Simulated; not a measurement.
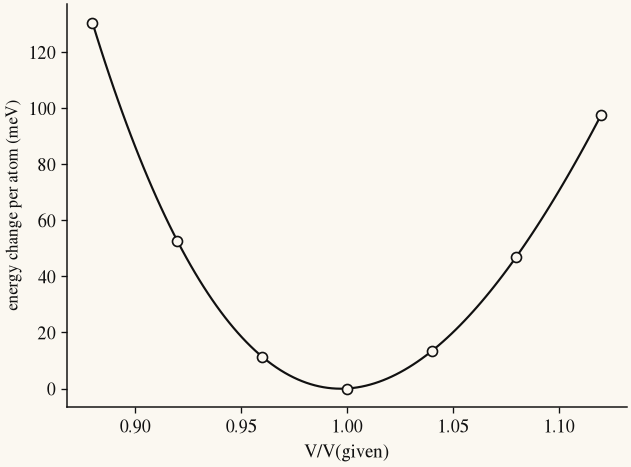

The plot gives the computed energy change per atom against V/V(given).

Method: plane-wave DFT, scalar-relativistic PAW made under PBE with cores redone for the functional, no dispersion; the given relaxed cell is scaled uniformly, energy at zero smearing counts from the unscaled cell, pressure at the given Fermi-Dirac smearing is positive in compression. Level: r2SCAN, no spin polarisation.

For which of these solids was it computed?
A. Li, Pm-3m (No. 221), 21.1 Å³/atom
B. As, P6_3/mmc (No. 194), 19.1 Å³/atom
C. V, P6/mmm (No. 191), 13.5 Å³/atom

Answer. C, V: energy change per atom from 0 meV to 130 meV, V0 13.44 Å³/atom, B0 185 GPa. The others give: Li, energy change per atom from 0.00 meV to 12.64 meV, V0 21.07 Å³/atom, B0 11.7 GPa; As, energy change per atom from 0.00 meV to 85.63 meV, V0 19 Å³/atom, B0 84.6 GPa.

Run times: 21 timed runs behind this (r2SCAN equation of state) took 1.7 to 35 s of wall time each (median 21 s), on one thread of Intel Xeon Platinum 8259CL (Skylake/Cascade Lake). The hosts were shared, so the times are rough. The program was a development build.
